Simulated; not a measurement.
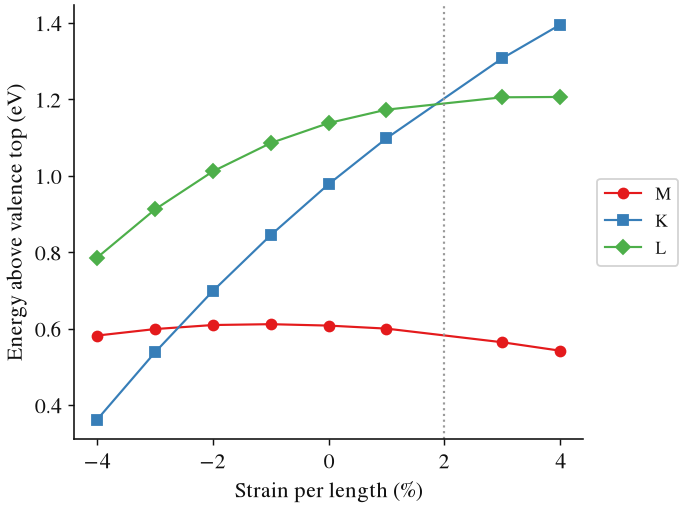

Lowest conduction level at each named k point, counted from the valence-band top at Γ. The names follow the standardised cell of this lattice; in reduced coordinates of the cell that was run, M is (0.5, 0, 0), K is (0.333, 0.333, 0) and L is (0.5, 0, 0.5). One run is left out (dotted line).

System: hexagonal-diamond (lonsdaleite-type) Si, space group P6_3/mmc (No. 194), 4 atoms in the cell, relaxed with r2SCAN; unstrained, a = 3.832 Å, c = 6.341 Å (hexagonal axes). The cell is strained biaxially in the xy plane; the length along z and the atoms are relaxed again with r2SCAN. Points keep the names and reduced coordinates of the unstrained primitive cell. Computed with an electronic-structure code: r2SCAN, built-in PAW set, no spin polarisation, no spin-orbit coupling, 12×12×4 k mesh, 500 eV cutoff, fixed occupations.

```
strain  M (eV)  K (eV)  L (eV)
  −4 %    0.58    0.36    0.79
  −3 %    0.60    0.54    0.91
  −2 %    0.61    0.70    1.01
  −1 %    0.61    0.84    1.09
   0 %    0.61    0.98    1.14
  +1 %    0.60    1.10    1.17
  +3 %    0.56    1.31    1.21
  +4 %    0.54    1.40    1.21
```

**Fill in the row for +2 %.**

Fits through the other points give 0.59 eV at M, 1.21 eV at K and 1.21 eV at L (parabolas). The run itself gives 0.59, 1.21 and 1.19 eV, within 0.02 eV of the estimates.

**Does the lowest of these conduction levels change place?**

Going by straight lines between the points, the lowest is the one at K up to about −2.6 % and the one at M beyond.

The PAW data sets were made with another functional. LDA, GGA and most meta-GGA functionals understate gaps. The cell was built by a generator and needn't be a form met in nature. Γ is left out: the lowest level there has a kink along the series, as when two levels cross.

Time and hardware: 9 timed runs behind this (r2SCAN single point; inputs of 4 atoms) took 3 to 5 s of wall time each (median 3.5 s), on 2 to 4 threads of AMD EPYC 7R13 (Zen 3) or Arm Neoverse V1 (where recorded). Some hosts were shared, so the times are rough. The program was a development build.
